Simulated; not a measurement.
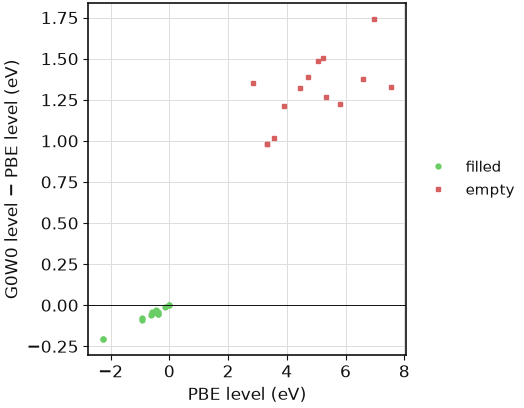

Change of each level from PBE to G0W0 against its PBE energy, both sets counted from their own valence top.

System: AlGaN₂ (ordered alloy on zincblende lattice), space group P-4m2 (No. 115), 4 atoms in the cell, relaxed with r2SCAN; a = 3.138 Å, c = 4.423 Å (tetragonal axes). Starting point: PBE, built-in PAW set, no spin polarisation, no spin-orbit coupling, 4×4×4 k mesh, 420 eV cutoff, fixed occupations. Many-body step: G0W0 with empty bands 130, screening cutoff 120 eV and frequency treatment contour deformation.

### By how much does the gap open?

Over the k points that were corrected, the smallest gap goes from 2.85 eV in PBE (direct at Γ) to 4.20 eV in G0W0 (direct at Γ), a change of +1.35 eV (+48 %).

### Is the correction a rigid shift of the empty levels?

Counted from the valence top, the lowest empty level moves by +1.35 eV at Γ, +0.98 eV at M and +1.50 eV at R; over the 7 points that were corrected the shifts run from +0.98 to +1.74 eV: a spread of 0.76 eV on a mean of 1.38 eV, so one scissor shift doesn't describe this level. Only two empty levels a point were corrected, so a higher one could drop under them. The top filled level also moves against the valence top, by −0.20 eV at M.

### Is the valence band stretched or squeezed?

Down to 2.3 eV under the top, the filled levels drop by about 0.09 eV more for each eV of depth, so the valence band is stretched by about 9 %.

| k point | PBE direct gap (eV) | G0W0 direct gap (eV) |
| --- | --- | --- |
| Γ | 2.85 | 4.20 |
| M | 5.59 | 6.77 |
| R | 5.77 | 7.32 |

The k mesh is coarse (spacing up to 0.50 Å⁻¹), so the values aren't converged. The filled d shell of Ga makes such GW gaps lie low. The cell was built by a generator and needn't be a form met in nature. Bands, cutoffs and mesh are finite, so these values aren't at the basis limit.

The run behind this (4 atoms in its input) took 24 s of wall time on 2 threads of Arm Neoverse V2. Launch command: `dft run input.yaml --threads 2 --pin off --max-ram 2211MiB --backend cpu --events-out ev --progress --plain --runs-dir out`. The host was shared with other jobs. The program was a development build.
